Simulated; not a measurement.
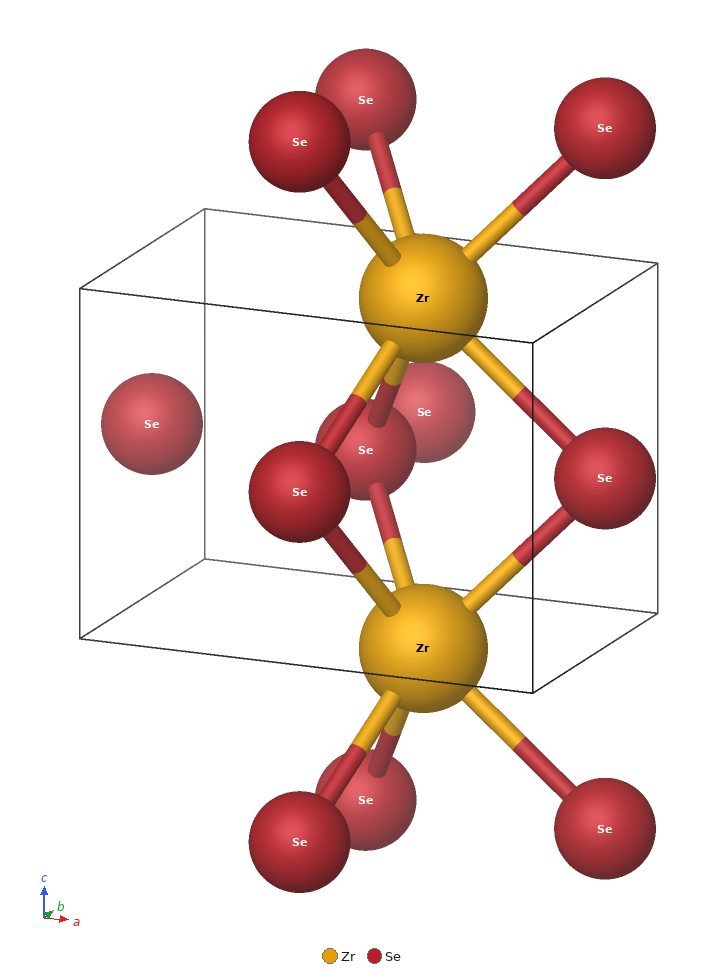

Shown here is a ball-and-stick view of the crystal, taken slightly off an axis. Thin lines show the conventional unit cell, with boundary atoms drawn in all their periodic places. A few atoms beyond the faces are included. Cell: a = 6.36 Å, b = 6.36 Å, c = 3.69 Å, α = 90.00°, β = 90.00°, γ = 120.00°.

The structure comes from a random cell made by a generator, so it need not be a real form of the compound. Earlier steps of the study may have refined or changed the cell and positions. The program was used for an electronic-structure calculation on it.

### State composition, symmetry and coordination.

Chemical formula ZrSe₃. The space group is P-6m2 (No. 187); the lattice is primitive hexagonal. The cell holds 4 atoms (1 Zr, 3 Se), Z = 1. Zr is linked to six Se in a trigonal prismatic arrangement at about 2.7 Å. Se is coordinated by two Zr in a bent arrangement at about 2.7 Å. Some metal-metal contacts may not be counted. The bonds build ZrSe3 chains along [001].

The numbers come from DFT PBE, scalar-relativistic, plane waves, PAW, using a basis cut at 420 eV, Brillouin-zone sampling on a 12×12×12 mesh, Gaussian smearing of 0.1 eV, no spin polarisation.

### What is the band gap, if any?

No gap: in this calculation bands cross the Fermi level.

### State the Bader charges by element.

Zr +1.81 e; Se -0.60 e.

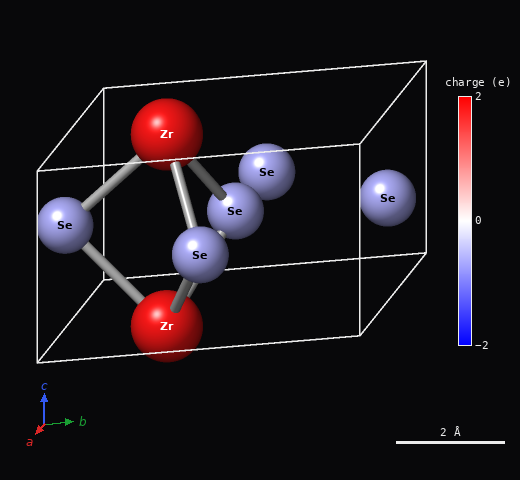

The atoms coloured by those charges. The run's cell of 4 atoms is drawn.

### Is the structure relaxed at this level of theory?

Yes. All forces vanish to within 0.01 eV/Å. The pressure is 0.0 GPa, close to zero.

Run time: the PBE single point behind this (4 atoms in its input) needed 3 min of wall time on one thread of AMD EPYC 7R43 (Zen 3), with a peak memory of 0.97 GiB. The command was `dft run input.yaml --threads 1 --pin off --max-ram 2560MiB --backend cpu --events-out ev --progress --plain --runs-dir out`. The host was shared, and the program was a development build.
